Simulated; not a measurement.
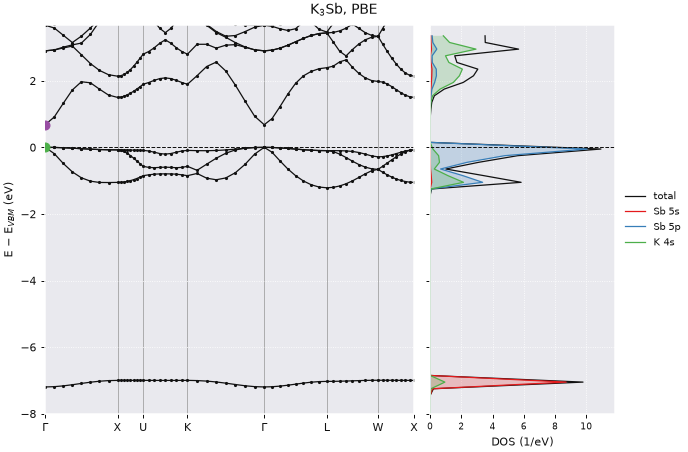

Write a caption that states what the plot shows.

Band structure and density of states of K$_{3}$Sb, space group Fm-3m (No. 225), 4 atoms in the cell. Level of theory: DFT, PBE, all-electron LAPW, scalar-relativistic, no spin polarisation, 7×7×7 k mesh, Fermi-Dirac smearing of 0.08 eV. Energies are counted from the top of the valence band. The path runs straight from each named point to the next. The partial curves are projected on atomic shells; they sum to less than the total at higher energies, where shells without a projector contribute.

The bands leave a gap. The gap along this path is 0.68 eV and direct: both edges lie at Γ. Three bands meet at the valence-band top at Γ: it is triply degenerate (spin aside). The top valence band spans 0.3 eV and the lowest conduction band 1.9 eV; the flat valence band points to heavy, poorly mobile holes. The direct gaps are 0.68 eV at Γ, 2.26 eV at W and 2.49 eV at L.

Spin-orbit coupling is left out, which matters for Sb.

Timing: the run behind this (4 atoms in its input) took 25 s of wall time on one thread (processor not recorded). The program was a development build.
